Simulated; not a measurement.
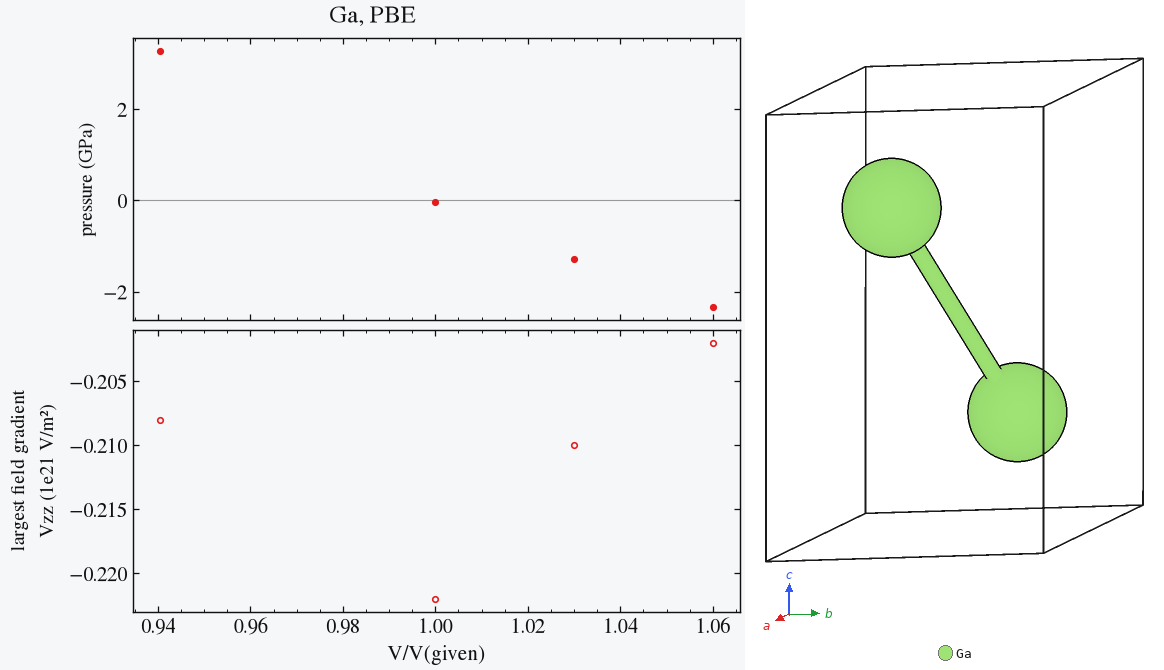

Plotted: pressure and largest field gradient Vzz against V/V(given) for Ga, space group P6_3/mmc (No. 194). The conventional cell is drawn beside the plot.

Cell as given: a = 3.011 Å, b = 3.011 Å, c = 4.866 Å, α = 90.00°, β = 90.00°, γ = 120.00°; 2 atoms.

Method: periodic Kohn-Sham DFT of a crystal at fixed atoms, scaled to the stated factor times the given cell; pressure positive in compression. Level: PBE.

method frozen-core PAW; relativity scalar; k mesh 18×18×10; occupations Fermi–Dirac; smearing width 0.05 eV; wave cutoff 420 eV; PAW set soft_2.

V(given) is 19.10 Å³/atom.

The point at V/V(given) 0.970 is left out of the plot. What does the calculation give there?

```
V/V(given)  pressure (GPa)  largest field gradient Vzz (1e21 V/m²)
     0.970           1.479                                  -0.216
```

Note: no gap: field gradients move with the k mesh; shape and atomic fractions are frozen while scaling, which makes layered, chain and framework solids too stiff.

Timing: 5 timed runs behind this (inputs of 2 atoms) took 8 to 31 s of wall time each (median 8.8 s), on one thread of Intel Xeon Platinum 8259CL (Skylake/Cascade Lake). The hosts were shared, so the times are rough. The program was a development build.
